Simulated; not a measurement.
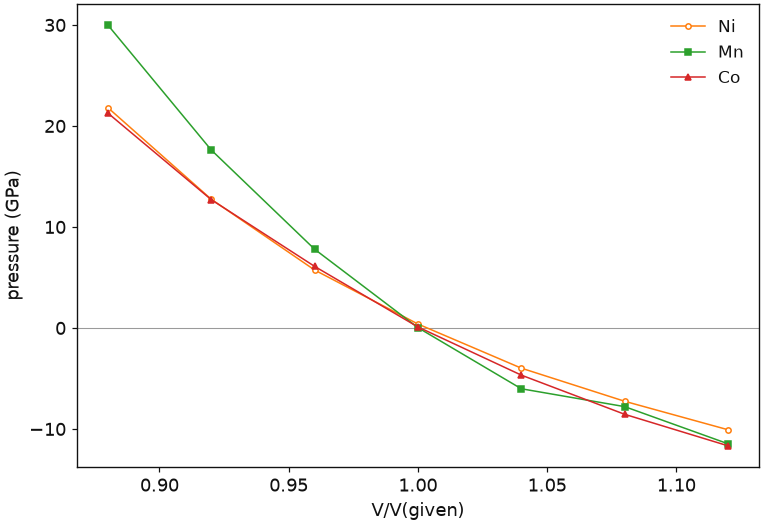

The plot gives the computed pressure against V/V(given), with one curve for each element, for Co, Mn and Ni (all in space group Pm-3m (No. 221)).

Calculation: plane-wave DFT, scalar-relativistic PAW made under PBE with cores redone for the functional, no dispersion; the given relaxed cell is scaled uniformly, energy at zero smearing counts from the unscaled cell, pressure at the given Fermi-Dirac smearing is positive in compression. Level: RPBE, spin-polarised.

- wave cutoff: 420 eV
- smearing width: 0.05 eV
- k mesh: 15×15×15

V(given) differs: Ni 13.06 Å³/atom, Mn 12.31 Å³/atom, Co 13.24 Å³/atom.

Tabulate the plotted points.

Ni:
| V/V(given) | pressure (GPa) |
| --- | --- |
| 0.88 | 21.81 |
| 0.92 | 12.74 |
| 0.96 | 5.73 |
| 1.00 | 0.38 |
| 1.04 | −3.99 |
| 1.08 | −7.27 |
| 1.12 | −10.09 |

Mn:
| V/V(given) | pressure (GPa) |
| --- | --- |
| 0.88 | 29.99 |
| 0.92 | 17.62 |
| 0.96 | 7.79 |
| 1.00 | 0.02 |
| 1.04 | −6.03 |
| 1.08 | −7.80 |
| 1.12 | −11.48 |

Co:
| V/V(given) | pressure (GPa) |
| --- | --- |
| 0.88 | 21.27 |
| 0.92 | 12.70 |
| 0.96 | 6.09 |
| 1.00 | 0.09 |
| 1.04 | −4.68 |
| 1.08 | −8.56 |
| 1.12 | −11.68 |

Keep in mind: search for a lower magnetic state is off.

Run times: 21 timed runs behind this (RPBE equation of state) needed 1.7 to 5 s of wall time each (median 2.8 s), on 2 threads of Arm Neoverse V1 (where recorded). Some hosts were shared, and the program was a development build.
